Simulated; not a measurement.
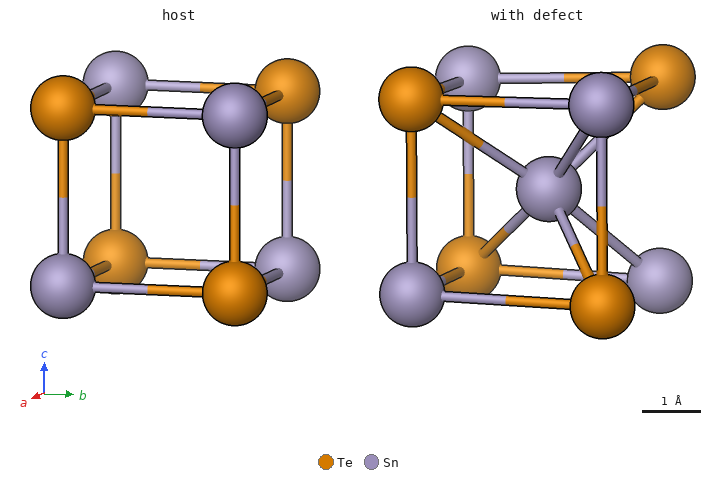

Left: perfect SnTe. Right: the same region with one point defect, after relaxing the atoms in a supercell of 64 sites. The picture is a ball-and-stick view of the atoms within 3.8 Å of one point, seen slightly off an axis.

Computed with DFT, PBEsol, PAW, plane waves. Set-up: plane-wave cutoff 420 eV; k-point mesh 1 × 1 × 1; mesh shifted by (0.25, 0.25, 0.25); collinear spin. Fermi-Dirac smearing of 0.01 eV. A uniform background neutralises the charged cell. The axes drawn are those of the host's conventional cell.

Question: Which defect is it?

Answer: An extra tin atom is put between the host's atoms (an interstitial).

The charge state of the cell is +1.

Question: How does the lattice respond?

Answer: The Sn atom starts with 4 Sn at 2.72 Å, 4 Te at 2.72 Å around its place and ends with 4 Sn at 2.94 to 3.11 Å, 4 Te at 2.95 to 3.18 Å. Of the host's atoms, a tellurium atom moves furthest from its site, by 0.41 Å. The Sn atom itself moves 0.29 Å from where it was put. The cell's net moment is 0.90 μB.

Limits of the set-up: the cell is charged, on a uniform background, and energies carry no finite-size correction.

Run time: the run behind this (65 atoms in its input, 3 SCF iterations) took 39 s of wall time on one NVIDIA GB300 GPU, with 8 threads of Arm Neoverse V2. Command: `dft run in.yaml --threads 8 --pin off --max-ram 118750MiB --runs-dir r --events-out ev --progress --plain --backend cuda --devices 0,`. The machine was shared with other jobs. The program was a development build.
